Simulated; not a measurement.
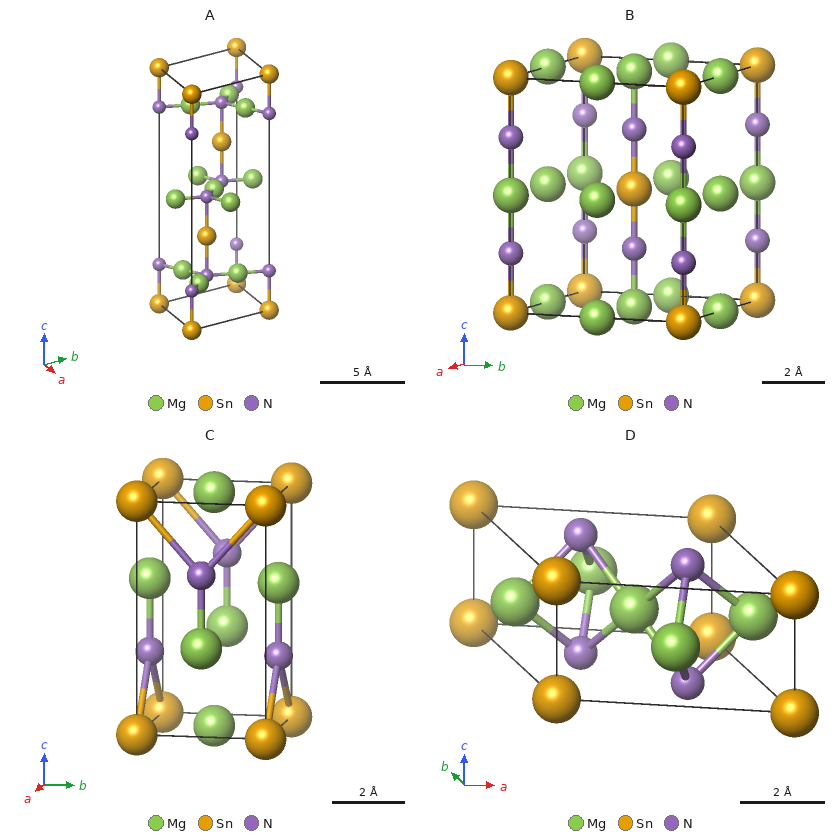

Four structures of Mg3SnN2, each relaxed to rest (conventional cells in solid outline, small ones repeated, each panel with its own scale). Method: DFT PBE, scalar-relativistic, plane waves, PAW, without spin polarisation.

> Name the structure in each panel.

A: 18 atoms a cell on a rhombohedral (trigonal R) lattice, R-3m; B: 12 atoms a cell on a body-centred tetragonal lattice, I4/mmm; C: 6 atoms a cell on a primitive tetragonal lattice, P-4m2; D: CeCo₃B₂ type, P6/mmm.

> Rank them by energy, lowest first.

D, then A (+508 meV/atom), C (+585 meV/atom) and B (+1159 meV/atom), energies at zero smearing.

> Collect the results in a table.

| panel | structure | E − E(lowest) (meV/atom) | volume (Å³/atom) | gap (eV) |
| --- | --- | --- | --- | --- |
| D | P6/mmm | 0 | 14.4 | metal |
| A | R-3m | 508 | 32.5 | metal |
| C | P-4m2 | 585 | 15.1 | metal |
| B | I4/mmm | 1159 | 24.4 | metal |

Some of these may be structure types tried for this composition rather than known phases, and the most stable form need not be among them. Gaps are taken on the k-mesh, the band path or extra points of each run.

Run times: 4 timed runs behind this (PBE cell relaxation; inputs of 6 atoms) took 24 s to 2.2 min of wall time each, on one thread of Intel Xeon Platinum 8259CL (Skylake/Cascade Lake). The hosts were shared, so the times are rough. The program was a development build.
